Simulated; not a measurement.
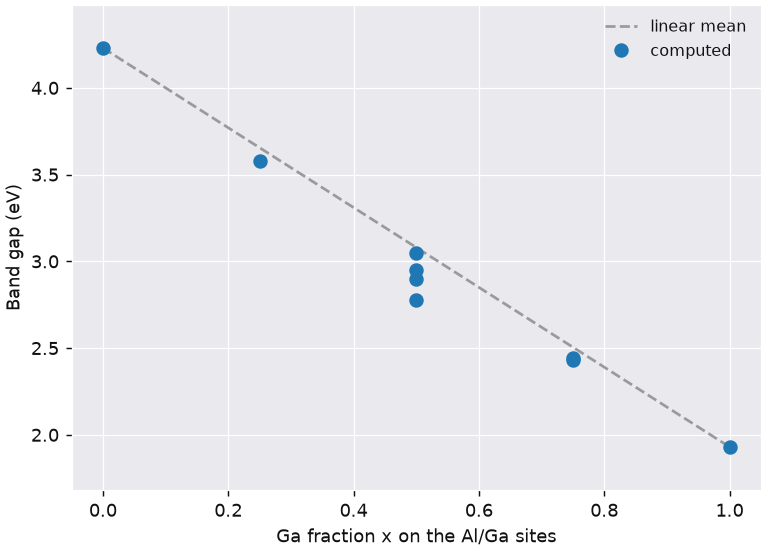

Band gap against composition for ordered alloys between AlN (x = 0) and GaN (x = 1) on the wurtzite lattice, each cell relaxed with r2SCAN. Gaps are the smallest over the k points computed, and direct or indirect in the zone of each ordered cell. Method: PBE, built-in PAW set, no spin polarisation, no spin-orbit coupling.

How large is the bowing?

With b = (linear mean − gap)/[x(1 − x)], the cells give 0.4 eV for Al₃GaN₄ (Pm), 0.8 eV for AlGaN₂ (P3m1), 0.1 eV for AlGaN₂ (Pmc2_1), 1.2 eV for AlGaN₂ (P3m1), 0.5 eV for AlGaN₂ (Pmn2_1), 0.4 eV for AlGa₃N₄ (Pm) and 0.4 eV for AlGa₃N₄ (Cm).

```
   cell     x  atoms  space group  volume (Å³/atom)  gap (eV)    kind
    AlN  0.00      4       P6_3mc             10.40      4.23  direct
Al₃GaN₄  0.25      8           Pm             10.65      3.58  direct
 AlGaN₂  0.50      4         P3m1             10.90      2.90  direct
 AlGaN₂  0.50      8       Pmc2_1             10.89      3.05  direct
 AlGaN₂  0.50      8         P3m1             10.89      2.78  direct
 AlGaN₂  0.50      8       Pmn2_1             10.89      2.95  direct
AlGa₃N₄  0.75      8           Pm             11.13      2.43  direct
AlGa₃N₄  0.75      8           Cm             11.13      2.44  direct
    GaN  1.00      4       P6_3mc             11.37      1.93  direct
```

The end compounds differ by 3.0 % in lattice parameter (cube root of the volume). Small ordered cells aren't random alloys; their gaps depend on the ordering. LDA, GGA and most meta-GGA functionals understate gaps. Al₃GaN₄, AlGaN₂ and AlGa₃N₄: the cell was built by a generator and needn't be a form met in nature.

Wall times: PBE single point (2 runs, 4 atoms), 4.5 to 5.7 s each on 4 threads; PBE band structure (7 runs, 4 to 8 atoms), 2.7 to 20 s each on 2 to 4 threads. They ran on various AMD EPYC, Arm Neoverse and Intel Xeon processors. Launch command of the longest: `dft run input.yaml --threads 2 --pin off --max-ram 29491MiB --backend cpu --events-out ev --progress --plain --runs-dir out`. Each time covers all that its run computed. The hosts were shared, and the program was a development build.
